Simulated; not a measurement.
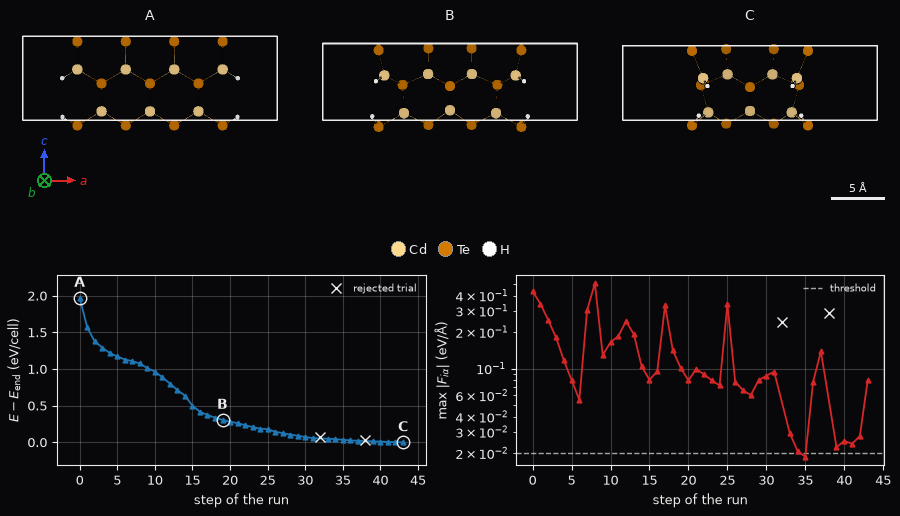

Frames of a relaxation of a wire of composition Cd$_{7}$Te$_{7}$H$_{4}$, marked on the history of the run. A ball-and-stick model of the cell of the calculation, with the vacuum cut short (origin shifted), seen along the b axis.

Case: armchair ribbon, 7 formula units a period, edges capped with H.

Theory: DFT PBEsol, scalar-relativistic, plane waves, PAW.

The input:
```yaml
crystal:
  lattice:
    - [25.8, 0.0, 0.0]
    - [0.0, 9.8, 0.0]
    - [0.0, 0.0, 8.0338643508]
  atoms:
    - { symbol: Cd, position: [0.7696717294, 0.475512012, 0.3333333333] }
    - { symbol: Cd, position: [0.5898905765, 0.475512012, 0.3333333333] }
    - { symbol: Cd, position: [0.6797811529, 0.475512012, 0.8333333333] }
    - { symbol: Cd, position: [0.4101094235, 0.475512012, 0.3333333333] }
    - { symbol: Cd, position: [0.5, 0.475512012, 0.8333333333] }
    - { symbol: Cd, position: [0.2303282706, 0.475512012, 0.3333333333] }
    - { symbol: Cd, position: [0.3202188471, 0.475512012, 0.8333333333] }
    - { symbol: Te, position: [0.6797811529, 0.524487988, 0.1666666667] }
    - { symbol: Te, position: [0.7696717294, 0.524487988, 0.6666666667] }
    - { symbol: Te, position: [0.5, 0.524487988, 0.1666666667] }
    - { symbol: Te, position: [0.5898905765, 0.524487988, 0.6666666667] }
    - { symbol: Te, position: [0.3202188471, 0.524487988, 0.1666666667] }
    - { symbol: Te, position: [0.4101094235, 0.524487988, 0.6666666667] }
    - { symbol: Te, position: [0.2303282706, 0.524487988, 0.6666666667] }
    - { symbol: H, position: [0.8258404051, 0.5061149497, 0.2291906487] }
    - { symbol: H, position: [0.1741595949, 0.5061149497, 0.2291906487] }
    - { symbol: H, position: [0.8245187892, 0.4946051194, 0.7683589352] }
    - { symbol: H, position: [0.1754812108, 0.4946051194, 0.7683589352] }
basis:
  ecutwfc: 420
kpoints:
  mp_grid: { grid: [1, 1, 4] }
hamiltonian:
  xc: pbesol
scf:
  occupations: { method: gaussian, width: 0.05 }
output:
  forces: true
  stress: true
  eigenvalues: true
  populations: true
  write_density: true
  write_potential: true
  elf: true
  volumetric_format: npy
relax:
  adjacent_minimum: "off"
  f_tol: 0.02
  max_steps: 45
  cell: { fix: [a, b, alpha, beta, gamma], stress_tol: 0.03 }
```

Run as
```bash
dft run input.yaml --threads 4 --pin off --max-ram 11264MiB --backend cpu --events-out ev --progress --plain --runs-dir out
```

Describe the path.

The relaxation stopped without meeting its thresholds, so the last structure isn't shown to be converged. The energy falls by 1.972 eV per cell of the calculation in 41 accepted moves (43 points after the start). The largest force component goes from 0.44 to 0.08 eV/Å. The line search rejected the trial steps at points 32, 38 of the run, counted from 0. The largest moves relative to the centre of the atoms, 5.24 Å, are those of H15 and H16. By element the largest moves are H 5.24 Å, Cd 2.75 Å, Te 2.54 Å. Along the periodic axis the drawn cell goes c 8.034 → 7.142 Å (−11.1 %). Among the contacts that change: Cd1–Te9 2.721 → 2.851 Å, Cd1–Te8 2.721 → 2.783 Å, Cd2–Te8 2.721 → 2.753 Å, Te14–H18 1.660 → 1.681 Å. Bond angles that change, for instance: Cd4–Te12–Cd6 117.0° → 85.8°, Te8–Cd1–Te9 117.0° → 92.6°, Cd7–Te14–H18 117.0° → 93.0°. From step 0 to 19: H atoms move most (2.68 Å), energy −1.665 eV per cell of the calculation. From step 19 to 43: H atoms move most (3.10 Å), energy −0.307 eV per cell of the calculation.

| step | E − E(0), meV/atom | largest force component, eV/Å | note |
| --- | --- | --- | --- |
| 0 | 0.00 | 0.4357 |  |
| 1 | -22.31 | 0.3437 |  |
| 2 | -33.02 | 0.2520 |  |
| 3 | -37.70 | 0.1817 |  |
| 4 | -41.82 | 0.1175 |  |
| 5 | -44.40 | 0.0808 |  |
| 6 | -46.75 | 0.0553 |  |
| 7 | -47.96 | 0.3044 |  |
| 8 | -49.75 | 0.5053 |  |
| 9 | -53.26 | 0.1294 |  |
| 10 | -55.89 | 0.1649 |  |
| 12 | -64.96 | 0.2464 |  |
| 13 | -69.93 | 0.1918 |  |
| 15 | -81.71 | 0.0809 |  |
| 17 | -88.75 | 0.3324 |  |
| 19 | -92.52 | 0.1015 |  |
| 20 | -93.86 | 0.0799 |  |
| 22 | -96.56 | 0.0895 |  |
| 24 | -99.19 | 0.0726 |  |
| 26 | -101.50 | 0.0778 |  |
| 27 | -102.59 | 0.0663 |  |
| 29 | -104.54 | 0.0800 |  |
| 31 | -106.34 | 0.0943 |  |
| 33 | -106.80 | 0.0294 |  |
| 34 | -107.15 | 0.0209 |  |
| 36 | -108.05 | 0.0779 |  |
| 38 | -107.61 | 0.2872 | rejected |
| 40 | -108.96 | 0.0253 |  |
| 41 | -109.19 | 0.0239 |  |
| 43 | -109.55 | 0.0799 |  |

Timing: the PBEsol cell relaxation behind this (18 atoms in its input) lasted 11 min of wall time on 4 threads of Intel Xeon 6975P-C (Granite Rapids), with a peak memory of 3.5 GiB. The host was shared, so the time is rough. The program was a development build.
